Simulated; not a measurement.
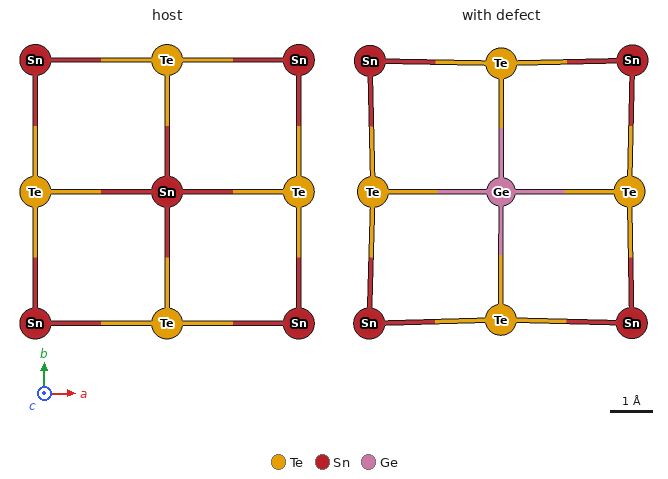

Left: perfect SnTe. Right: the same region with one point defect, after relaxing the atoms in a supercell of 64 sites. Style: ball-and-stick. Shown: the atoms within 6.0 Å of one point, in a slice 3.4 Å thick across the line of sight, along the c axis.

These are results of DFT, PBEsol, PAW, plane waves, not measurements. Set-up: plane-wave cutoff 420 eV; k-point mesh 1 × 1 × 1; mesh shifted by (0.25, 0.25, 0.25); no spin polarisation. Fermi-Dirac smearing of 0.01 eV. A uniform background neutralises the charged cell. The axes drawn are those of the host's conventional cell.

Question: What kind of defect was made?

Answer: A tin atom is replaced by germanium.

The charge state of the cell is +2.

Question: What does the relaxation do around it?

Answer: In the host the Sn atom has 6 Te at 3.14 Å; the Ge atom ends with 6 Te at 3.04 to 3.08 Å. Of the host's atoms, a tellurium atom moves furthest from its site, by 0.09 Å.

Limits of the set-up: the cell is charged, on a uniform background, and energies carry no finite-size correction.

The PBEsol relaxation behind this (64 atoms in its input) needed 4.4 s on one NVIDIA GB200 GPU, with 8 threads of Arm Neoverse V2. Command: `dft run in.yaml --threads 8 --pin off --max-ram 118750MiB --runs-dir r --events-out ev --progress --plain --backend cuda --devices 0, --max-vram 170GiB`. The machine was shared, and the program was a development build.
